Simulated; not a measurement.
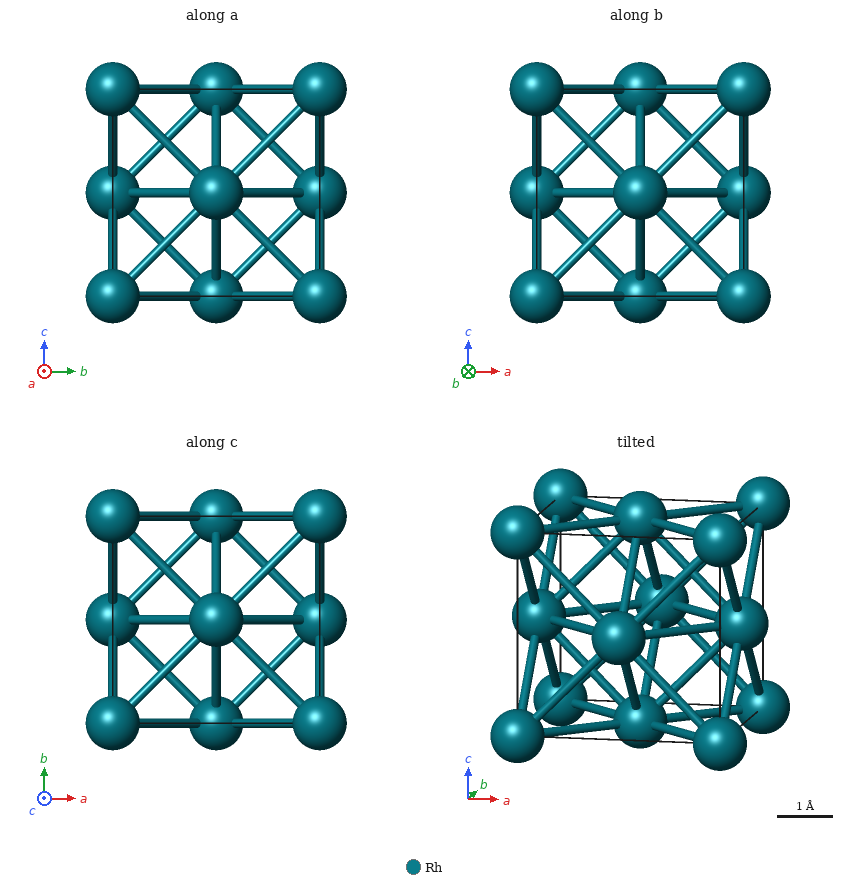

Structure drawing (ball-and-stick), viewed along the a axis, along the b axis, along the c axis and slightly off an axis. The box is the conventional unit cell; atoms on or close to its faces, edges and corners are drawn wherever they repeat.

Lattice parameters: a = 3.8295 Å, b = 3.8295 Å, c = 3.8295 Å, α = 90.000°, β = 90.000°, γ = 90.000°.

Question: From the views, write a CIF in P1 with every atom of the cell.

Answer:
```cif
data_structure
_symmetry_space_group_name_H-M 'P 1'
_symmetry_Int_Tables_number 1
_cell_length_a 3.8295
_cell_length_b 3.8295
_cell_length_c 3.8295
_cell_angle_alpha 90.000
_cell_angle_beta 90.000
_cell_angle_gamma 90.000
_cell_volume 56.16
loop_
_atom_site_label
_atom_site_type_symbol
_atom_site_fract_x
_atom_site_fract_y
_atom_site_fract_z
_atom_site_occupancy
Rh1 Rh 0.0000 0.0000 0.0000 1
Rh2 Rh 0.0000 0.5000 0.5000 1
Rh3 Rh 0.5000 0.0000 0.5000 1
Rh4 Rh 0.5000 0.5000 0.0000 1
```

Provenance: a random cell made by a generator, so it need not be a real form of the element. A relaxation with DFT PBE, scalar-relativistic, plane waves, PAW gave the geometry drawn.

The PBE cell relaxation behind this took 7.6 s (wall time) on one thread of Arm Neoverse V2, with a peak memory of 0.35 GiB. Command: `dft run input.yaml --threads 1 --pin off --max-ram 2560MiB --backend cpu --events-out ev --progress --plain --runs-dir out`. The host was shared, and the program was a development build.
